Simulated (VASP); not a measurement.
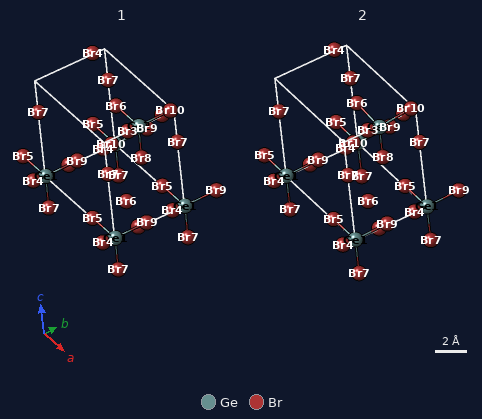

Two geometries of crystalline GeBr4 (a generated structure, set up in P1), drawn at one scale. One is the start of a relaxation, the other its converged end. The picture is a ball-and-stick view of the cell of the calculation, seen slightly off an axis.

These are results of VASP, Kohn-Sham DFT of a periodic cell, PBE, VASP PAW PBE potentials, recommended, not measurements. Set-up: plane-wave cutoff 520 eV; k-point mesh 3 × 3 × 3; occupations gaussian; smearing width 0.05 eV; no spin polarisation.

Which one is relaxed?

Structure 1 is the relaxed one. The run lets cell and atoms move. Over 16 geometry steps the energy falls by 41.1 meV per atom. The largest force component goes from 1.6 to 0.028 eV/Å. The pressure goes from −1.02 to 0.05 GPa. Ge2 moves most relative to the cell: 0.13 Å roughly along +c. Largest moves by element: Ge 0.13 Å, Br 0.07 Å. The drawn cell changes as follows: a 7.090 → 7.030 Å (−0.8 %), b 14.385 → 14.146 Å (−1.7 %), c 7.210 → 7.043 Å (−2.3 %), α 108.3° → 108.7°, β 111.6° → 110.3°; the volume changes by −3.6 %. Near-neighbour distances that change, for instance: Ge1–Br7 2.467 → 2.306 Å, Ge2–Br3 2.441 → 2.306 Å, Ge2–Br6 2.409 → 2.306 Å, Ge2–Br8 2.214 → 2.307 Å. Bond angles that change, for instance: Br6–Ge2–Br10 101.8° → 108.9°, Br6–Ge2–Br8 116.3° → 110.4°, Br3–Ge2–Br8 111.8° → 108.8°. The space group stays P1 (No. 1).

Limits of the set-up: without a dispersion correction the spacing of layers or molecules that only dispersion holds together is unreliable.

Timing: the PBE cell relaxation behind this (10 atoms in its input) took 9.1 min on 4 MPI ranks of Intel Xeon Platinum 8259CL (Skylake/Cascade Lake). The command was `mpirun -np 4 vasp_std > vasp.out`. The host was shared, so the time is rough.
